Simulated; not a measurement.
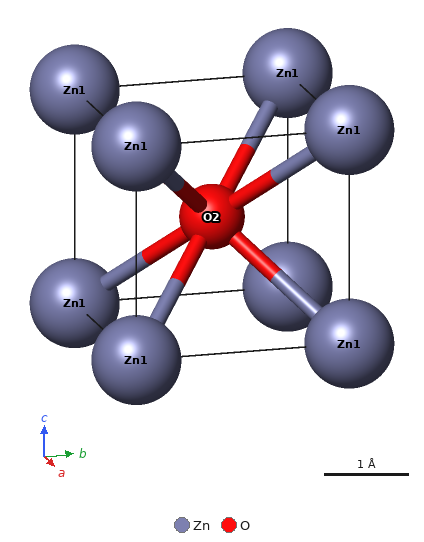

**Figure 1.** The structure (ball-and-stick view of the cell of the calculation, seen slightly off an axis; atoms are numbered from 1 in the order of the input).

## What a change does: band-structure calculation on ZnO

System: ZnO (Pm-3m, 2 atoms in the cell).
Method of the first run: DFT, r2SCAN, plane waves, PAW, no spin polarisation.

The structure was built on a prototype by a generator. The geometry comes from this level: r2SCAN. Text and figures count atoms from 1; the logs count them from 0 in places.

### Input file, the first run
```yaml
crystal:
  lattice:
    - [2.6461709597, 0.0, 0.0]
    - [0.0, 2.6461709597, 0.0]
    - [0.0, 0.0, 2.6461709597]
  atoms:
    - { symbol: Zn, position: [0.0, 0.0, 0.0] }
    - { symbol: O, position: [0.5, 0.5, 0.5] }
kpoints:
  mp_grid: { grid: [10, 10, 10] }
  band_path:
    path: [[0.0, 0.0, 0.0], [0.0, 0.5, 0.0], [0.5, 0.5, 0.0], [0.5, 0.5, 0.5]]
    npoints: 1
hamiltonian:
  xc: r2scan
scf:
  occupations: { method: fermi_dirac, width: 0.02 }
  n_extra_bands: 4
output:
  forces: true
  stress: true
  eigenvalues: true
```

Command:
```bash
dft run input.yaml --threads 2 --pin off --max-ram 2764MiB --backend cpu --events-out ev --progress --plain --runs-dir out
```

Hardware: 2 threads of Arm Neoverse V1, 24 GiB of memory available, shared host.

### Output, shortened to warnings, some set-up lines, iterations and results (the first run)
```
Basis set: ecut = 500 eV, 461 PW (Γ), exchange–correlation on 80×80×80 points (64 copies of the dense FFT grid, shifted against one another)
Symmetry: 48 space group operations
k-points: 56 of 1000
Initial density: superposition of atomic densities (neutral atoms: chi_scale 0, normalization atom), corrected by the library's trained network
[...]
SCF iter   1: F=—  HF=-3893.424308 eV  |F-HF|=—  |Δ(HF+E_count)|=         —  Δρ=2.47e-2  dr2=6.34e-2  dr2_τ=4.79e-2  ethr=1.77e-3  ⟨swp⟩=5.0  Hψ=3936  notcnv=0
SCF iter   2: F=—  HF=-3893.442830 eV  |F-HF|=—  |Δ(HF+E_count)|=   1.85e-2  Δρ=6.24e-3  dr2=2.41e-3  dr2_τ=1.15e-3  ethr=3.52e-4  ⟨swp⟩=2.0  Hψ=1844  notcnv=0
SCF iter   3: F=—  HF=-3893.442229 eV  |F-HF|=—  |Δ(HF+E_count)|=   6.01e-4  Δρ=4.46e-3  dr2=1.45e-3  dr2_τ=6.40e-5  ethr=1.34e-5  ⟨swp⟩=2.0  Hψ=1401  notcnv=0
SCF iter   4: F=—  HF=-3893.442400 eV  |F-HF|=—  |Δ(HF+E_count)|=   1.71e-4  Δρ=2.01e-3  dr2=8.71e-4  dr2_τ=4.51e-5  ethr=8.07e-6  ⟨swp⟩=2.1  Hψ=1317  notcnv=0
SCF iter   5: F=—  HF=-3893.442177 eV  |F-HF|=—  |Δ(HF+E_count)|=   2.23e-4  Δρ=1.42e-4  dr2=4.19e-6  dr2_τ=1.00e-6  ethr=4.84e-6  ⟨swp⟩=2.2  Hψ=1149  notcnv=0
SCF iter   6: F=—  HF=-3893.442178 eV  |F-HF|=—  |Δ(HF+E_count)|=   5.68e-7  Δρ=4.53e-5  dr2=2.81e-7  dr2_τ=1.49e-8  ethr=2.33e-8  ⟨swp⟩=2.1  Hψ=1237  notcnv=0
SCF iter   7: F=-3893.442178 eV  HF=-3893.442178 eV  |F-HF|=2.06e-9  |Δ(HF+E_count)|=   5.31e-9  Δρ=5.06e-6  dr2=2.49e-9  dr2_τ=6.98e-10  ethr=5.56e-10  ⟨swp⟩=5.2  Hψ=3408  …
SCF 1 converged in 7 iterations: F = -3893.442178 eV  dr2 = 2.49e-9
NSCF: frozen V_eff on 4 k-points
SCF converged after 7 iterations
Free energy (F): -3893.442178 eV
Harris-Foulkes:  -3893.442178 eV  (|F-HF|=2.06e-9)
Internal energy: -3893.442016 eV  (E = F + TS)
E sigma→0 (E₀):  -3893.442097 eV
Entropy (-TS):   -0.000162 eV (-0.081 meV/atom)
Fermi energy:    11.048073 eV
--- Per-component energies (eV) ---
  E_band       = 84.016452
  E_kinetic    = 307.171557
  E_local      = -1623.166909  (includes V_loc(G=0)·N_el)
  E_nonlocal   = 671.956180
  E_hartree    = 666.872136
  E_xc         = -196.535719
  E_vxc        = -157.836296  (∫ρ·V_xc dr)
  E_paw        = -2015.752843  (= ΣΔE_a)
  E_vpaw       = -457.212429  (= ΣTr[D̂ρ^β])
  E_aug_tail   = 0.000807  (compensation charges beyond the density's cutoff)
  E_vtau       = 9.358256  (kinetic-family band-sum trace: ∫τ·v_τ [+ j·A + Jᵃ·Aᵃ] dr)
  E_ewald      = -1703.772665
  E_core_change = -0.214560  (= ΣΔE_core)
  E_smearing   = -0.000162  (= −TS)
  E_closure    = -0.000000  (closes the sum)
  Σ components = -3893.442178   (vs F -3893.442178, Δ=0.00e0)
--- Forces (eV/Å), atoms counted from 1 ---
  atom   1  Zn    -0.00000000     0.00000000     0.00000000
  atom   2  O      0.00000000    -0.00000000     0.00000000
  max |Σ_I F_I| component: 1.45e-29 eV/Å
--- Stress (GPa, compression-positive) ---
       -0.054018       0.000000      -0.000000
        0.000000      -0.054018       0.000000
        0.000000       0.000000      -0.054018
  P = ⅓ Tr σ = -0.0540 GPa (-0.540 kbar)
```

For the second run the input was changed thus:
```diff
-  xc: r2scan
+  xc: pbe
```

Predict how the results change.

The total energies belong to different methods, so their difference says nothing on which is more stable or more accurate. The pressure goes from −0.05 to 8.32 GPa. The functional changes from r2SCAN to PBE. The SCF takes 6 iterations against 7. The default cutoff goes from 500 to 420 eV with the change. The plane waves at Γ go from 461 to 365.

### Output, shortened to warnings, some set-up lines, iterations and results (the second run)
```
Basis set: ecut = 420 eV, 365 PW (Γ), exchange–correlation on 36×36×36 points (8 copies of the dense FFT grid, shifted against one another)
Symmetry: 48 space group operations
k-points: 56 of 1000
Initial density: superposition of atomic densities (neutral atoms: chi_scale 0, normalization atom), corrected by the library's trained network
[...]
SCF iter   1: F=—  HF=-3885.367968 eV  |F-HF|=—  |Δ(HF+E_count)|=         —  Δρ=2.91e-3  dr2=1.28e-3  ethr=1.77e-3  ⟨swp⟩=5.2  Hψ=3886  notcnv=0
SCF iter   2: F=—  HF=-3885.368373 eV  |F-HF|=—  |Δ(HF+E_count)|=   4.05e-4  Δρ=7.82e-4  dr2=7.92e-5  ethr=7.10e-6  ⟨swp⟩=2.2  Hψ=1718  notcnv=0
SCF iter   3: F=—  HF=-3885.368318 eV  |F-HF|=—  |Δ(HF+E_count)|=   5.46e-5  Δρ=2.04e-4  dr2=4.31e-6  ethr=4.40e-7  ⟨swp⟩=2.7  Hψ=1209  notcnv=0
SCF iter   4: F=—  HF=-3885.368321 eV  |F-HF|=—  |Δ(HF+E_count)|=   3.25e-6  Δρ=6.39e-5  dr2=2.46e-7  ethr=2.39e-8  ⟨swp⟩=2.1  Hψ=1143  notcnv=0
SCF iter   5: F=-3885.368322 eV  HF=-3885.368322 eV  |F-HF|=1.09e-8  |Δ(HF+E_count)|=   3.39e-7  Δρ=1.23e-5  dr2=1.40e-8  ethr=1.37e-9  ⟨swp⟩=2.1  Hψ=1195  notcnv=0
SCF iter   6: F=-3885.368322 eV  HF=-3885.368322 eV  |F-HF|=3.32e-10  |Δ(HF+E_count)|=   1.99e-9  Δρ=1.85e-6  dr2=2.94e-10  ethr=7.80e-11  ⟨swp⟩=2.3  Hψ=2483  notcnv=0
SCF 1 converged in 6 iterations: F = -3885.368322 eV  dr2 = 2.94e-10
NSCF: frozen V_eff on 4 k-points
SCF converged after 6 iterations
Free energy (F): -3885.368322 eV
Harris-Foulkes:  -3885.368322 eV  (|F-HF|=3.32e-10)
Internal energy: -3885.368161 eV  (E = F + TS)
E sigma→0 (E₀):  -3885.368241 eV
Entropy (-TS):   -0.000161 eV (-0.080 meV/atom)
Fermi energy:    11.376609 eV
--- Per-component energies (eV) ---
  E_band       = 93.622140
  E_kinetic    = 306.616295
  E_local      = -1615.969242  (includes V_loc(G=0)·N_el)
  E_nonlocal   = 668.298485
  E_hartree    = 660.924507
  E_xc         = -210.292833
  E_vxc        = -145.472831  (∫ρ·V_xc dr)
  E_paw        = -1991.174725  (= ΣΔE_a)
  E_vpaw       = -441.701769  (= ΣTr[D̂ρ^β])
  E_aug_tail   = 0.002017  (compensation charges beyond the density's cutoff)
  E_ewald      = -1703.772665
  E_smearing   = -0.000161  (= −TS)
  E_closure    = 0.000000  (closes the sum)
  Σ components = -3885.368322   (vs F -3885.368322, Δ=0.00e0)
--- Forces (eV/Å), atoms counted from 1 ---
  atom   1  Zn    -0.00000000     0.00000000     0.00000000
  atom   2  O     -0.00000000    -0.00000000     0.00000000
  max |Σ_I F_I| component: 3.68e-30 eV/Å
--- Stress (GPa, compression-positive) ---
        8.323584       0.000000       0.000000
       -0.000000       8.323584       0.000000
        0.000000       0.000000       8.323584
  P = ⅓ Tr σ = 8.3236 GPa (83.236 kbar)
```

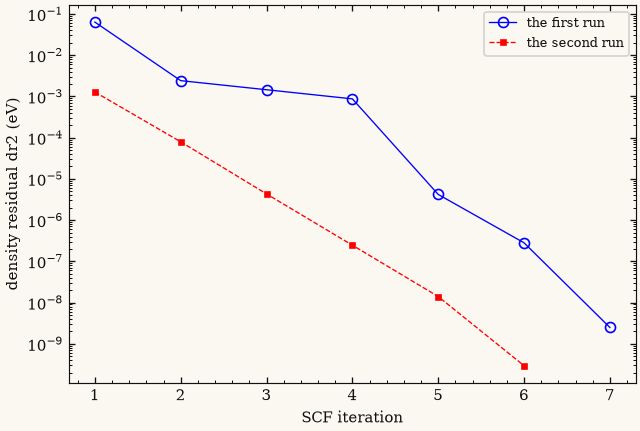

**Figure 2.** Convergence of the two runs: density residual dr2 against the SCF iteration. The first run takes 7 iterations in all, and the second run takes 6.

### The two runs side by side

```tsv
quantity	the first run	the second run
outcome	converged	converged
free energy per atom (eV)	−1946.7211	−1942.6842
gap on the mesh (eV)	0.00	0.00
pressure (GPa)	−0.05	8.32
largest force (eV/Å)	0.000	0.000
SCF iterations	7	6
irreducible k-points	56	56
plane waves at Γ	461	365
wall time (shared host)	1.7 s	0.82 s
```

For the second run: The cell is under a pressure of 8.3 GPa at this level, so it is not at its volume of zero pressure.
